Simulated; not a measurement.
Band-structure calculation, with input and output: InGa3As4

- system: InGa3As4 (P-43m, 8 atoms in the cell)
- method: DFT PBE, scalar-relativistic, plane waves, PAW, no spin polarisation

The structure was made by a generator, so it may or may not be a known phase. Figures and captions count atoms from 1; the log counts them from 0 in places.

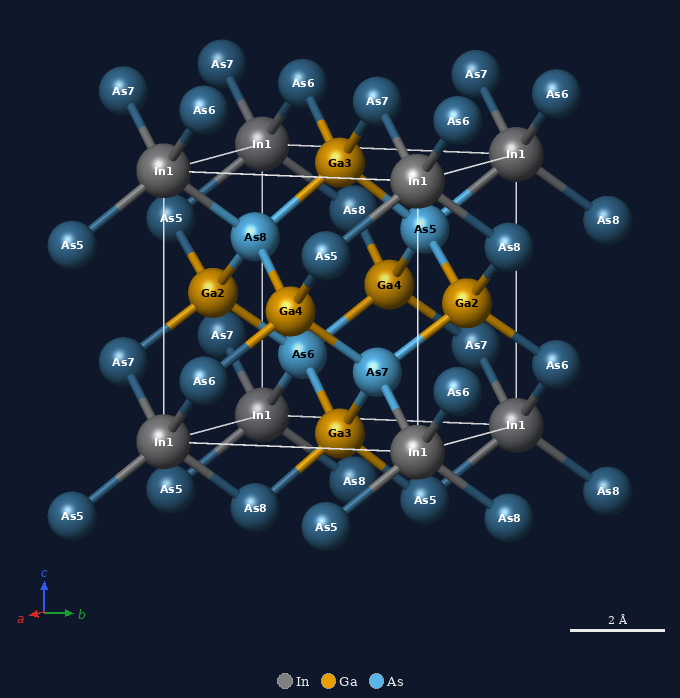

Figure 1. The structure as given in the input (ball-and-stick view of the cell of the calculation, seen slightly off an axis; neighbours outside the cell are drawn fainter; atoms are numbered from 1 in the order of the input). Near neighbours in the crystal (not all of them lie inside the picture): In has 4 As at 2.63 Å; Ga has 4 As at 2.51 Å; As has 3 Ga at 2.51 Å and 1 In at 2.63 Å.

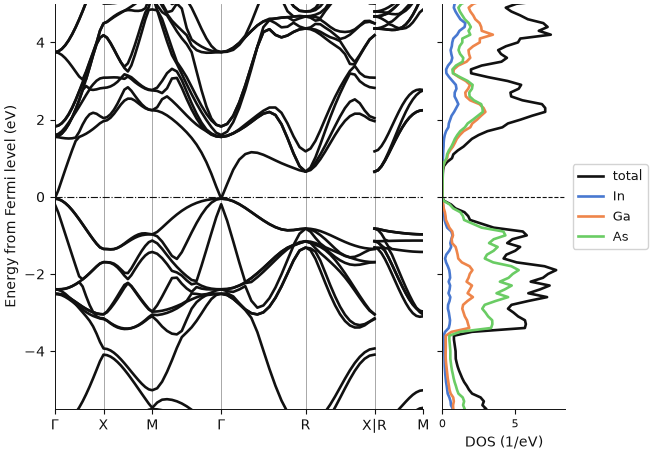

Figure 2. Band structure along Γ–X–M–Γ–R–X|R–M and density of states (projected on Löwdin-orthogonalised atomic shells), with energies from the Fermi level. Few states lie at the Fermi level: a semimetal, or a gap closed by the functional.

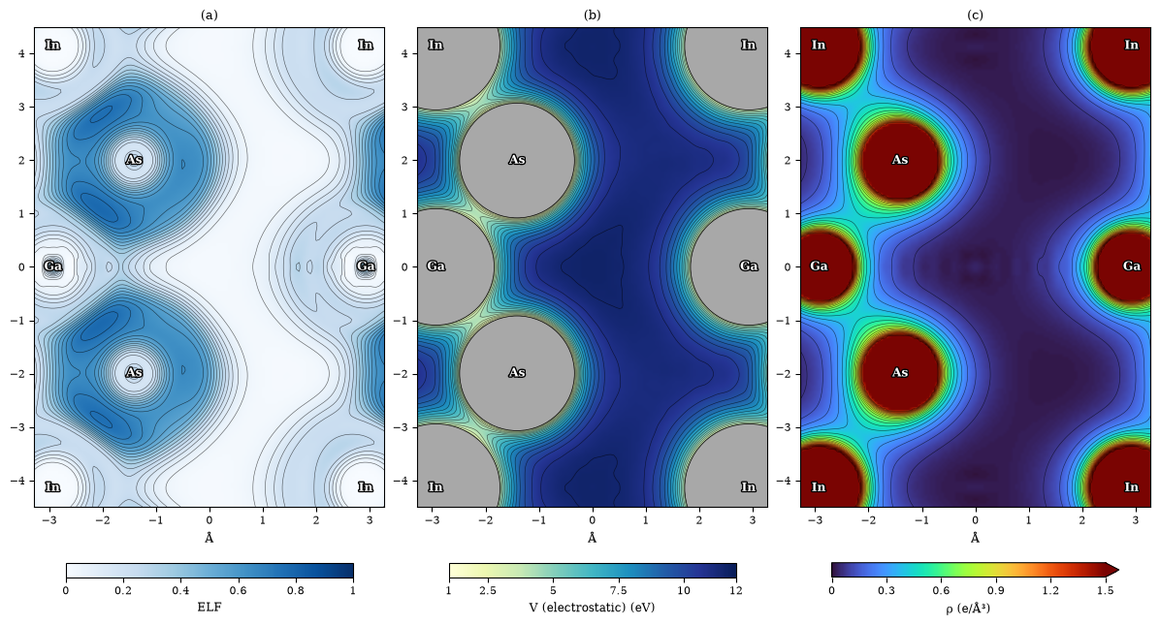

Figure 3. (a) electron localisation function; (b) electrostatic potential energy of an electron; (c) valence electron density on the (11̄0) plane of the conventional cell. Grey discs, where drawn, cover atomic cores. Atoms in the plane: In, Ga and As. In–As (2.63 Å): ρ at the midpoint is about 0.41 e/Å³; the ELF peaks at about 0.75 between the atoms (a shared electron pair). Away from the nuclei the density in this plane falls to 0.005 e/Å³ at its lowest. The strong features right at Ga lie inside the PAW spheres (semicore, d or f shells) and say nothing about bonding. Outside the cores the potential energy rises away from the atoms and is highest about 2.4 Å from the nearest atoms; outside the discs it spans about 10 eV, and its zero is arbitrary. In a PAW calculation such maps are meaningful between the atoms, not at the nuclei.

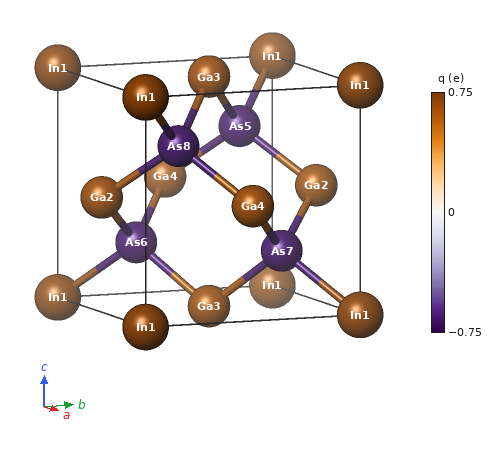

Figure 4. Bader charges, as the colour of each atom (ball-and-stick view of the cell of the calculation, seen slightly off an axis; atoms are numbered from 1 in the order of the input). By element: In +0.72, Ga +0.67 and As −0.68 e.

These pictures come from the run below.

**Input file**
```yaml
crystal:
  lattice:
    - [5.8577812, 0.0, 0.0]
    - [0.0, 5.8577812, 0.0]
    - [0.0, 0.0, 5.8577812]
  atoms:
    - { symbol: In, position: [0.0, 0.0, 0.0] }
    - { symbol: Ga, position: [0.5, 0.0, 0.5] }
    - { symbol: Ga, position: [0.5, 0.5, 0.0] }
    - { symbol: Ga, position: [0.0, 0.5, 0.5] }
    - { symbol: As, position: [0.259368, 0.740632, 0.740632] }
    - { symbol: As, position: [0.259368, 0.259368, 0.259368] }
    - { symbol: As, position: [0.740632, 0.740632, 0.259368] }
    - { symbol: As, position: [0.740632, 0.259368, 0.740632] }
basis:
  ecutwfc: 420
kpoints:
  mp_grid: { grid: [6, 6, 6] }
  band_path:
    path:
      - [[0.0, 0.0, 0.0], [0.0, 0.5, 0.0], [0.5, 0.5, 0.0], [0.0, 0.0, 0.0], [0.5, 0.5, 0.5], [0.0, 0.5, 0.0]]
      - [[0.5, 0.5, 0.5], [0.5, 0.5, 0.0]]
    npoints: 14
hamiltonian:
  xc: pbe
scf:
  occupations: { method: gaussian, width: 0.1 }
  n_extra_bands: 20
output:
  forces: true
  stress: true
  eigenvalues: true
  populations: true
  dos: { projected: true, de: 0.02, nscf_kmesh: { grid: [8, 8, 8] } }
  bader: true
  write_density: true
  write_potential: true
  elf: true
  volumetric_format: npy
```

Launched with:
```bash
dft run input.yaml --threads 4 --pin off --max-ram 8192MiB --backend cpu --events-out ev --progress --plain --runs-dir out
```

**The program's output**
```
scf.n_extra_bands = 20 over 56 filled bands (N_el = 112.0): the run solves 76 bands
Engine: dft, aarch64-unknown-linux-gnu
Pseudopotentials: kind: paw
Pseudopotential: In, paw, valence charge 13, recommended cutoff 420 eV (normal), In.paw
Pseudopotential: Ga, paw, valence charge 13, recommended cutoff 420 eV (normal), Ga.paw
Pseudopotential: As, paw, valence charge 15, recommended cutoff 420 eV (normal), As.paw
Functional definition: PBE
  parameter kappa = 0.804
  parameter beta = 0.06672455060314922
  exchange = pbe_x(kappa = kappa, mu = beta*pi^2/3)
  correlation = pbe_c(beta = beta)
Crystal: 8 atoms, lattice volume = 201.002 Å³
Basis set: ecut = 420 eV, 3887 PW (Γ), exchange–correlation on 80×80×80 points (8 copies of the dense FFT grid, shifted against one another)
Bands: 76, of which v1, the nominal top of the filled ones, is band 56 counted from 1 (55 counted from 0)
Symmetry: 24 space group operations
Space group: P-43m (ITA 215), of the structure as read, at distance tolerance 5.9e-5 Å
k-points: 20 of 216 (time reversal used)
Non-local potential: In, projectors of the file, l = 0: 2, l = 1: 2, l = 2: 2, l = 3: 2
Non-local potential: Ga, projectors of the file, l = 0: 2, l = 1: 2, l = 2: 3, l = 3: 1
Non-local potential: As, projectors of the file, l = 0: 2, l = 1: 2, l = 2: 3, l = 3: 1
PAW form: soft (Blöchl's): semilocal exchange-correlation on the pseudo side does not see the compensation charge
PAW one-centre angular grid: In, 590 points (default); XC on 64 Gauss nodes
PAW one-centre angular grid: Ga, 590 points (default); XC on 64 Gauss nodes
PAW one-centre angular grid: As, 590 points (default); XC on 64 Gauss nodes
Initial density: superposition of atomic densities (neutral atoms: chi_scale 0, normalization atom), corrected by the library's trained network
Initial wavefunctions: pseudopotential atomic-orbital guess
Functional: x = pbe(κ = 0.804, μ = 0.2195149727645171), c = pbe(β = 0.06672455060314922)
SCF iter   1: F=—  HF=-36373.918498 eV  |F-HF|=—  |Δ(HF+E_count)|=         —  Δρ=2.03e-3  dr2=1.68e-2  ethr=1.77e-3  ⟨swp⟩=5.4  Hψ=5598  notcnv=0  defer=49
preconditioner: auto → Resta (q_TF=auto, 2.475 Å⁻¹)  ε∞=3.0  [insulator: Δε(μ)=0.684 eV  Ē_g=15.840 eV  σ=0.100 eV  W_gap=0.75  n_scr=56 (ndim 8)  ℏωp=22.2 eV  f_vac=0.107  D(μ)=0.20/eV (n_scr^D=0)  ε∞_Penn≈3.0]
SCF iter   2: F=—  HF=-36373.911630 eV  |F-HF|=—  |Δ(HF+E_count)|=   6.87e-3  Δρ=1.13e-3  dr2=3.43e-3  ethr=1.50e-5  ⟨swp⟩=2.0  Hψ=2201  notcnv=0  defer=64
SCF iter   3: F=—  HF=-36373.911136 eV  |F-HF|=—  |Δ(HF+E_count)|=   4.93e-4  Δρ=4.49e-4  dr2=6.40e-4  ethr=3.06e-6  ⟨swp⟩=2.0  Hψ=1950  notcnv=0  defer=64
SCF iter   4: F=—  HF=-36373.911116 eV  |F-HF|=—  |Δ(HF+E_count)|=   2.06e-5  Δρ=2.00e-4  dr2=1.25e-4  ethr=5.71e-7  ⟨swp⟩=2.0  Hψ=1950  notcnv=0  defer=64
SCF iter   5: F=—  HF=-36373.911197 eV  |F-HF|=—  |Δ(HF+E_count)|=   8.17e-5  Δρ=7.20e-5  dr2=1.78e-5  ethr=1.12e-7  ⟨swp⟩=2.0  Hψ=1650  notcnv=0  defer=64
SCF iter   6: F=—  HF=-36373.911162 eV  |F-HF|=—  |Δ(HF+E_count)|=   3.55e-5  Δρ=2.13e-5  dr2=1.03e-6  ethr=1.59e-8  ⟨swp⟩=2.0  Hψ=1950  notcnv=0  defer=64
SCF iter   7: F=—  HF=-36373.911164 eV  |F-HF|=—  |Δ(HF+E_count)|=   1.89e-6  Δρ=6.91e-6  dr2=9.16e-8  ethr=8.93e-11  ⟨swp⟩=13.1  Hψ=11298  notcnv=0
SCF iter   8: F=-36373.911164 eV  HF=-36373.911164 eV  |F-HF|=1.58e-8  |Δ(HF+E_count)|=   1.47e-7  Δρ=2.03e-6  dr2=8.20e-9  ethr=8.18e-11  ⟨swp⟩=8.9  Hψ=9729  notcnv=0
SCF 1 converged in 8 iterations: F = -36373.911164 eV  dr2 = 8.20e-9
  greatest PAW one-centre occupation: 0.999 electrons in one spin orbital (limit 2), on the As atom at site 7 (counted from 0), in its partial waves of l = 2
NSCF: frozen V_eff on 86 k-points
NSCF: frozen V_eff on 35 k-points
SCF converged after 8 iterations
Free energy (F): -36373.911164 eV
Harris-Foulkes:  -36373.911164 eV  (|F-HF|=1.58e-8)
Internal energy: -36373.910136 eV  (E = F + TS)
E sigma→0 (E₀):  -36373.910650 eV
Entropy (-TS):   -0.001028 eV (-0.129 meV/atom)
Fermi energy:    7.450646 eV
--- Per-component energies (eV) ---
  E_band       = -1314.966968
  E_kinetic    = 999.792050
  E_local      = -15378.764948  (includes V_loc(G=0)·N_el)
  E_nonlocal   = -1040.626274
  E_hartree    = 7652.136937
  E_xc         = -737.224243
  E_vxc        = -587.392362  (∫ρ·V_xc dr)
  E_paw        = -17464.107147  (= ΣΔE_a)
  E_vpaw       = -612.242927  (= ΣTr[D̂ρ^β])
  E_aug_tail   = -0.000252  (compensation charges beyond the density's cutoff)
  E_ewald      = -10405.116260
  E_smearing   = -0.001028  (= −TS)
  E_closure    = 0.000000  (closes the sum)
  Σ components = -36373.911164   (vs F -36373.911164, Δ=0.00e0)
--- Forces (eV/Å), atoms counted from 1 ---
  atom   1  In    -0.00000000    -0.00000000     0.00000000
  atom   2  Ga    -0.00000000    -0.00000000    -0.00000000
  atom   3  Ga    -0.00000000     0.00000000     0.00000000
  atom   4  Ga    -0.00000000    -0.00000000     0.00000000
  atom   5  As    -0.00562512     0.00562512     0.00562512
  atom   6  As    -0.00562512    -0.00562512    -0.00562512
  atom   7  As     0.00562512     0.00562512    -0.00562512
  atom   8  As     0.00562512    -0.00562512     0.00562512
  max |Σ_I F_I| component: 3.31e-16 eV/Å
--- Stress (GPa, compression-positive) ---
        0.034454       0.000000       0.000000
       -0.000000       0.034454      -0.000000
        0.000000      -0.000000       0.034454
  P = ⅓ Tr σ = 0.0345 GPa (0.345 kbar)
--- Band table (eV; the first three rows and the last of 20) ---
  k-point 0: bands = ["-27.6436", "-27.6436", "-27.6428", "-27.6428", "-27.6428", "-27.6419", "-27.6419", "-27.6419", "-27.6357", "-27.6345", "-27.6345", "-27.6345", "-27.6311", "-27.6311", "-27.6311", "-27.6310", "-27.6310", "-27.6302", "-27.6302", "-27.6302", "-7.3827", "-7.3827", "-7.3827", "-7.3073", "-7.3073", "-7.3073", "-7.2784", "-7.2784", "-7.2784", "-7.2717", "-7.2717", "-7.2661", "-7.2535", "-7.2422", "-7.2422", "-6.8526", "-6.8526", "-6.8526", "-6.7427", "-6.7427", "-4.7403", "-2.5882", "-2.5882", "-2.5882", "0.8524", "0.8524", "1.5445", "4.9365", "4.9365", "4.9365", "5.0533", "5.0533", "5.0533", "7.2582", "7.4023", "7.4023", "7.4023", "9.0025", "9.0025", "9.0025", "9.0515", "9.2722", "9.2722", "11.1982", "11.1982", "11.1982", "14.7766", "16.7845", "16.7845", "16.7845", "16.9317", "16.9317", "16.9324", "16.9324", "16.9324", "17.6352"]
  k-point 1: bands = ["-27.6435", "-27.6435", "-27.6428", "-27.6427", "-27.6427", "-27.6420", "-27.6420", "-27.6420", "-27.6356", "-27.6346", "-27.6345", "-27.6345", "-27.6311", "-27.6311", "-27.6311", "-27.6310", "-27.6309", "-27.6302", "-27.6302", "-27.6302", "-7.3806", "-7.3806", "-7.3790", "-7.3123", "-7.3063", "-7.3063", "-7.2813", "-7.2813", "-7.2791", "-7.2713", "-7.2699", "-7.2644", "-7.2544", "-7.2434", "-7.2421", "-6.8550", "-6.8543", "-6.8543", "-6.7427", "-6.7424", "-4.6431", "-2.8340", "-2.5771", "-2.5771", "0.8803", "1.0871", "1.7162", "4.7579", "4.7970", "4.8047", "4.8047", "5.1201", "5.1201", "6.0254", "7.1389", "7.1389", "8.5797", "8.9632", "9.4460", "9.4460", "9.4600", "9.6884", "9.7056", "10.8610", "11.6075", "11.6075", "15.3276", "15.7563", "15.8257", "15.8257", "15.9694", "16.3261", "16.3261", "16.3693", "16.7514", "17.1133"]
  k-point 2: bands = ["-27.6433", "-27.6432", "-27.6430", "-27.6426", "-27.6426", "-27.6423", "-27.6421", "-27.6421", "-27.6354", "-27.6348", "-27.6345", "-27.6345", "-27.6311", "-27.6310", "-27.6310", "-27.6310", "-27.6308", "-27.6303", "-27.6303", "-27.6303", "-7.3760", "-7.3760", "-7.3694", "-7.3240", "-7.3034", "-7.3034", "-7.2884", "-7.2884", "-7.2801", "-7.2706", "-7.2663", "-7.2604", "-7.2568", "-7.2465", "-7.2420", "-6.8596", "-6.8577", "-6.8577", "-6.7426", "-6.7417", "-4.3619", "-3.3597", "-2.5546", "-2.5546", "0.9397", "1.3720", "2.3971", "4.3158", "4.4437", "4.5274", "4.5274", "4.7943", "5.4129", "5.4129", "6.5632", "6.5632", "9.1028", "9.5232", "10.1392", "10.2928", "10.5983", "10.5983", "10.7566", "10.7812", "12.5680", "12.5680", "14.0503", "14.0503", "14.3836", "14.4617", "14.8182", "15.0874", "15.0874", "15.4949", "16.7620", "17.2718"]
  k-point 19: bands = ["-27.6428", "-27.6428", "-27.6428", "-27.6428", "-27.6428", "-27.6428", "-27.6423", "-27.6423", "-27.6350", "-27.6348", "-27.6348", "-27.6348", "-27.6310", "-27.6310", "-27.6308", "-27.6308", "-27.6308", "-27.6304", "-27.6304", "-27.6304", "-7.3711", "-7.3547", "-7.3547", "-7.3547", "-7.3016", "-7.3016", "-7.3015", "-7.3015", "-7.3015", "-7.2587", "-7.2587", "-7.2587", "-7.2487", "-7.2487", "-7.2487", "-6.8665", "-6.8665", "-6.8665", "-6.7390", "-6.7390", "-3.2164", "-3.2164", "-3.2164", "-3.1931", "1.1854", "1.1854", "1.1854", "1.5562", "6.1346", "6.1346", "6.2986", "6.2986", "6.2986", "6.6258", "6.6258", "6.6258", "8.1017", "8.1017", "8.1017", "8.6275", "11.8100", "11.8100", "11.8100", "12.1222", "12.1222", "12.1222", "12.2518", "12.2518", "14.6103", "14.9458", "14.9458", "14.9458", "16.8080", "16.8080", "16.8080", "17.5520"]
--- Löwdin populations: 8 sites ---
  site symbol       q [e]
     0     In     12.7335
     1     Ga     12.9345
     2     Ga     12.9345
     3     Ga     12.9345
     4     As     15.0767
     5     As     15.0767
     6     As     15.0767
     7     As     15.0767
  spilling = 0.001395 (of n_electrons = 112.000000)
--- Bader charges: 8 sites ---
  site symbol  charge [e]  shift [e]
     0     In      0.7168     0.0022
     1     Ga      0.6737     0.0002
     2     Ga      0.6737     0.0002
     3     Ga      0.6737     0.0002
     4     As     -0.6845     0.0007
     5     As     -0.6844     0.0007
     6     As     -0.6845     0.0007
     7     As     -0.6845     0.0007
  estimated error of the sums over rays = 3.7e-4 e
```

**File bader_charges.tsv**
```
# site	symbol	x_ang	y_ang	z_ang	partial_charge_e	electrons	volume_ang3	relative_density_drop	shared_charge_e	partial_wave_shift_e
# quadrature_error_electrons = 3.7e-4
0	In	0.0000	0.0000	0.0000	0.71681	48.28319	23.96	-	0.71681	0.00222
1	Ga	2.9289	0.0000	2.9289	0.67369	30.32631	18.40	-	0.67369	0.00024
2	Ga	2.9289	2.9289	0.0000	0.67369	30.32631	18.40	-	0.67369	0.00024
3	Ga	0.0000	2.9289	2.9289	0.67370	30.32630	18.40	-	0.67370	0.00024
4	As	1.5193	4.3385	4.3385	-0.68448	33.68448	30.46	-	-0.68448	0.00073
5	As	1.5193	1.5193	1.5193	-0.68444	33.68444	30.46	-	-0.68444	0.00073
6	As	4.3385	4.3385	1.5193	-0.68449	33.68449	30.46	-	-0.68449	0.00073
7	As	4.3385	1.5193	4.3385	-0.68448	33.68448	30.46	-	-0.68448	0.00073
```

**File populations.tsv**
```
# site	symbol	l	j	q
# orbitals = lowdin
# n_electrons = 112.000000
# spilling = 0.001395
0	In	0_5S	-	1.088413
0	In	1_5P	-	1.663174
0	In	2_4D	-	9.981870
1	Ga	0_4S	-	1.162876
1	Ga	1_4P	-	1.782143
1	Ga	2_3D	-	9.989462
2	Ga	0_4S	-	1.162876
2	Ga	1_4P	-	1.782143
2	Ga	2_3D	-	9.989462
3	Ga	0_4S	-	1.162876
3	Ga	1_4P	-	1.782143
3	Ga	2_3D	-	9.989462
4	As	0_4S	-	1.511315
4	As	1_4P	-	3.568174
4	As	2_3D	-	9.997239
5	As	0_4S	-	1.511315
5	As	1_4P	-	3.568174
5	As	2_3D	-	9.997239
6	As	0_4S	-	1.511315
6	As	1_4P	-	3.568174
6	As	2_3D	-	9.997239
7	As	0_4S	-	1.511315
7	As	1_4P	-	3.568174
7	As	2_3D	-	9.997239
```

**Key numbers**

```csv
quantity,value
outcome,converged
space group (tolerance 0.01 Å),P-43m (215)
electrons treated,112
free energy,−36373.9112 eV
Fermi energy,7.451 eV
gap on the k-point mesh,none (metallic)
pressure,0.03 GPa
largest force (length of the vector),0.010 eV/Å
hardware,"4 threads of Arm Neoverse V1, 24 GiB of memory available, shared host"
wall time,75 s (CPU time 4.9 min)
peak memory,1.2 GiB
```
